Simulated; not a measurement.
System: KI, space group P6_3/mmc (No. 194) (cell built by us, not taken from a database).

The given structure:
```
K I
1.0
     6.08888    0.00000    0.00000
    -3.04444    5.27313    0.00000
     0.00000    0.00000    7.11966
K I
2 2
Direct
  0.33333 0.66667 0.93657
  0.66667 0.33333 0.43657
  0.33333 0.66667 0.43657
  0.66667 0.33333 0.93657
```

How it was computed, with an electronic-structure code: infrared-active and silent optical phonons at the zone centre of an insulator with atoms at rest in the given cell, intensity summed over the level, zero macroscopic field, imaginary frequencies are negative; PAW. Level: PBE, no spin polarisation.

wave cutoff 420 eV; k mesh 6×6×4; occupations fixed; pressure 0 GPa.

Predict the infrared spectrum of the zone-centre phonons.

The strongest infrared line is at 94.4 cm⁻¹, followed by 92.4 (68 % of it).

| frequency (cm⁻¹) | degeneracy | infrared ((D/Å)²/amu) |
| --- | --- | --- |
| 30.6 | 2 | 0 |
| 47.8 | 1 | 0 |
| 92.4 | 1 | 2.2 |
| 94.4 | 2 | 3.23 |
| 95.0 | 2 | 0 |
| 100.2 | 1 | 0 |

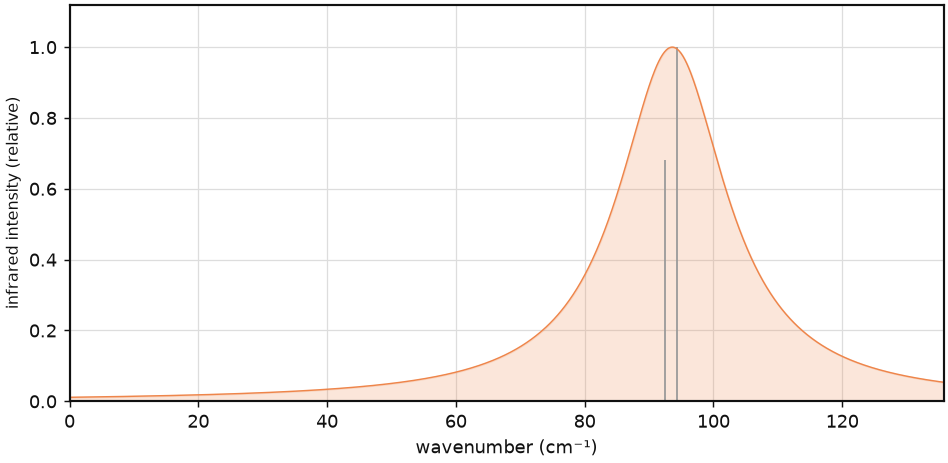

Lines are broadened by Lorentzians of 20 cm⁻¹ full width; the spectrum is scaled to its strongest line. These are zero-field (TO) frequencies; inactive modes don't show.

Caveats: symmetry narrowed by fft grid.

Time and hardware: the PBE phonon run behind this needed 3.1 min (wall time) on one thread of Intel Xeon 6975P-C (Granite Rapids), with a peak memory of 1.7 GiB. Launch command: `dft run input.yaml --threads 1 --pin off --max-ram 2048MiB --backend cpu --events-out ev --progress --plain --runs-dir out`. The host was shared, so the time is rough. The program was a development build.
